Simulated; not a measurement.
System: Se, space group Pm-3m (No. 221).

Structure:
```
CELL_PARAMETERS angstrom
2.85535 0.00000 0.00000
0.00000 2.85535 0.00000
0.00000 0.00000 2.85535
ATOMIC_POSITIONS crystal
Se 0.00000 0.00000 0.00000
```

Input of one of the runs behind the figure:
```
crystal:
  lattice:
    - [2.8167607207, 0.0, 0.0]
    - [0.0, 2.8167607207, 0.0]
    - [0.0, 0.0, 2.8167607207]
  atoms:
    - { symbol: Se, position: [0.0, 0.0, 0.0] }
hamiltonian:
  xc: rpbe
  pseudopotentials:
    kind: paw
    paw:
      Se: "pseudopotentials/Se.paw"
basis:
  ecutwfc: 420
  fft_grid_basis: typed
kpoints:
  mp_grid: { grid: [12, 12, 12], shift: [0, 0, 0] }
magnetization:
  spin_polarized: false
scf:
  occupations: { method: fermi_dirac, width: 0.1 }
  lower_state_search: "off"
output:
  stress: true
```

Computed with an electronic-structure code: plane-wave DFT, scalar-relativistic PAW made under PBE with cores redone for the functional, no dispersion; the given relaxed cell is scaled uniformly, energy at zero smearing counts from the unscaled cell, pressure at the given Fermi-Dirac smearing is positive in compression. Level: RPBE, no spin polarisation.

- wave cutoff: 420 eV
- smearing width: 0.1 eV
- k mesh: 12×12×12

V(given) is 23.28 Å³/atom.

What does the calculation give for the energy change per atom and pressure against V/V(given)? The V/V(given) takes the values 0.88, 0.92, 0.96, 1.00, 1.04, 1.08, 1.12.

A third-order Birch–Murnaghan fit gives V0 = 23.29 Å³/atom, B0 = 64.3 GPa and B′ = 4.7. The energy change per atom is 86.40 meV at V/V(given) 0.88 and 53.86 meV at 1.12; the lowest computed point is at V/V(given) 1.00 (0.00 meV). The pressure falls from 11.18 GPa at V/V(given) 0.88 to −5.46 GPa at 1.12, and changes sign near 1.00.

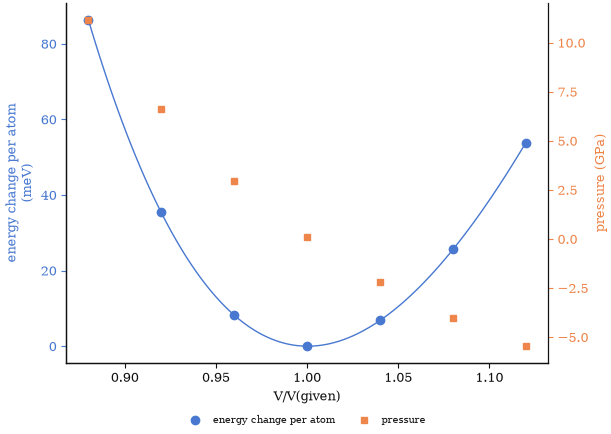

Time and hardware: 7 timed runs behind this (RPBE equation of state) took 0.85 to 0.96 s of wall time each (median 0.89 s), on 2 threads of Arm Neoverse V1. The hosts were shared, and the program was a development build.
